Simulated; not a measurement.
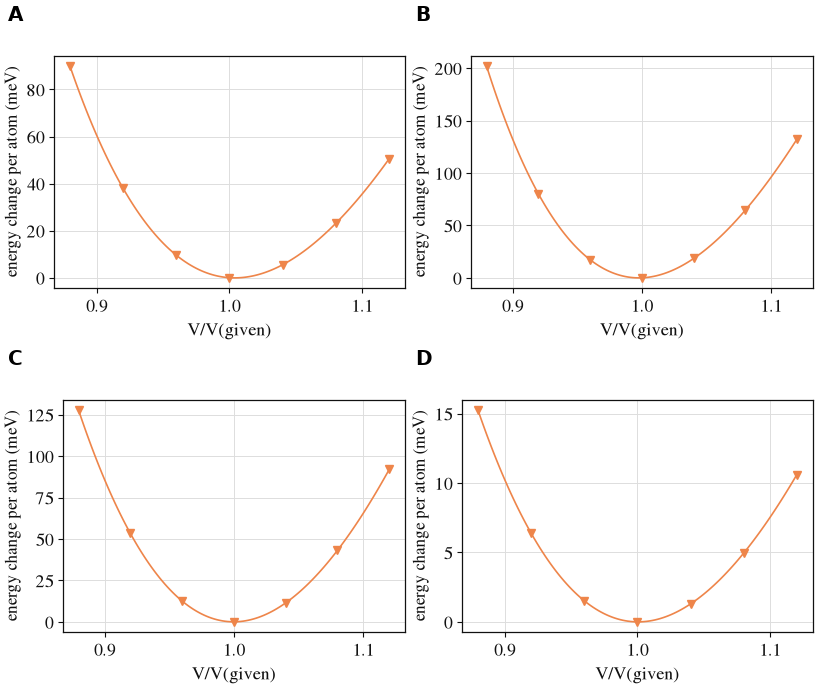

Each panel shows the energy change per atom against V/V(given) for one of these solids: Hf, P6_3/mmc (No. 194), 22.7 Å³/atom; Li, P6_3/mmc (No. 194), 20.2 Å³/atom; Rh, P6_3/mmc (No. 194), 14.1 Å³/atom; Se, Im-3m (No. 229), 20.3 Å³/atom.

Calculation: plane-wave DFT, scalar-relativistic PAW made under PBE with cores redone for the functional, no dispersion; the given relaxed cell is scaled uniformly, energy at zero smearing counts from the unscaled cell, pressure at the given Fermi-Dirac smearing is positive in compression. Level: PBE, no spin polarisation.

Q: Match the panels to the solids.

A: A is Se (energy change per atom from 0.00 meV to 89.81 meV, V0 20.42 Å³/atom, B0 72.5 GPa); B is Rh (energy change per atom from 0 meV to 202 meV, V0 14.09 Å³/atom, B0 255 GPa); C is Hf (energy change per atom from 0 meV to 128 meV, V0 22.68 Å³/atom, B0 105 GPa); D is Li (energy change per atom from 0.00 meV to 15.23 meV, V0 20.21 Å³/atom, B0 13.9 GPa).

Cost: 28 timed runs behind this (PBE equation of state) took 2.2 to 37 s of wall time each (median 8.8 s), on one thread (processor not recorded). The program was a development build.
